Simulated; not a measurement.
# In3GaN4: what the fields show

```
CELL_PARAMETERS angstrom
4.87099 0.00000 0.00000
0.00000 4.87099 0.00000
0.00000 0.00000 4.87099
ATOMIC_POSITIONS crystal
Ga 0.00000 0.00000 0.00000
N 0.23429 0.23429 0.23429
In 0.50000 0.50000 0.00000
N 0.76571 0.76571 0.23429
In 0.50000 0.00000 0.50000
N 0.76571 0.23429 0.76571
In 0.00000 0.50000 0.50000
N 0.23429 0.76571 0.76571
```

Space group P-43m; started from the ordered alloy on zincblende lattice prototype, which need not be the ambient phase; computed pressure about 4 GPa in this cell.

Computed with an electronic-structure code, DFT, PBE, plane waves, PAW.

Core electrons are frozen (PAW), and the valence fields are smoothed inside the atomic spheres.

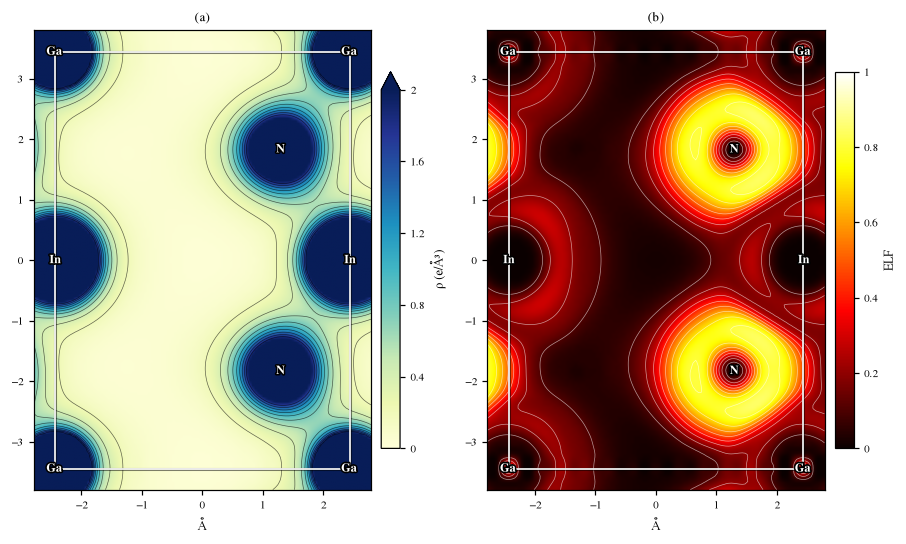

Figure 1. (a) valence electron density; (b) ELF on the (110) plane of the conventional cell.

> Describe what can be read from this map.

- The plane passes through Ga, In and N nuclei.
- Ga–N (1.98 Å): ρ is about 0.69 e/Å³ halfway; the ELF peaks at about 0.85 in the valence shell of N, 0.7 Å from its nucleus, and is about 0.45 at the midpoint.
- In–N (2.16 Å): ρ at the midpoint is about 0.59 e/Å³; the ELF peaks at about 0.85 in the valence shell of N, 0.6 Å from its nucleus, and is about 0.25 at the midpoint (no shared electron pair shows on this line).
- Between the atoms the lowest density in this plane is 0.03 e/Å³.

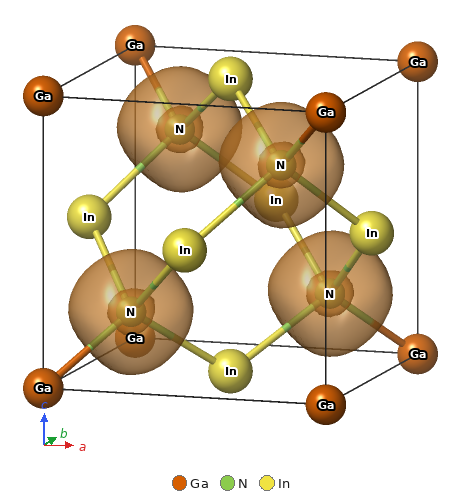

Figure 2. Isosurface of the electron localisation function at 0.6 (orange), seen slightly off an axis. Core shells and regions of very low density are left out. Sticks mark near contacts.

> Describe the localisation domains.

The ELF exceeds this value in four regions wrapped around N (the valence shell of each), counted in one cell of 8 atoms. Any copies at cell faces, edges or corners count once.

Run time: the PBE band structure behind this (8 atoms in its input) took 9.4 s of wall time on 2 threads of AMD EPYC 7R13 (Zen 3), with a peak memory of 0.7 GiB. The command was `dft run input.yaml --threads 2 --pin off --max-ram 20275MiB --backend cpu --events-out ev --progress --plain --runs-dir out`. The host was shared, and the program was a development build.
